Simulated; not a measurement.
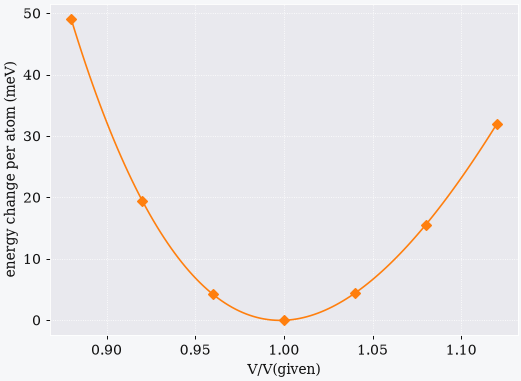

Computed with an electronic-structure code: plane-wave DFT, scalar-relativistic PAW made under PBE with cores redone for the functional, no dispersion; the given relaxed cell is scaled uniformly, energy at zero smearing counts from the unscaled cell, pressure at the given Fermi-Dirac smearing is positive in compression. Level: revPBE, no spin polarisation.

- wave cutoff: 420 eV
- smearing width: 0.1 eV
- k mesh: 12×12×7

Cell as given: a = 3.441 Å, b = 3.441 Å, c = 5.586 Å, α = 90.00°, β = 90.00°, γ = 120.00°; 2 atoms.

Caption: Energy change per atom against V/V(given) for In, space group P6_3/mmc (No. 194).

V(given) is 28.65 Å³/atom.

A third-order Birch–Murnaghan fit gives V0 = 28.59 Å³/atom, B0 = 30.4 GPa and B′ = 5.2. The energy change per atom is 49.12 meV at V/V(given) 0.88 and 31.93 meV at 1.12; the lowest computed point is at V/V(given) 1.00 (0.00 meV), in a single well.

Run times: 7 timed runs behind this (revPBE equation of state; inputs of 2 atoms) took 1.6 to 2.3 s of wall time each (median 1.8 s), on 2 threads of Arm Neoverse V2. The hosts were shared, so the times are rough. The program was a development build.
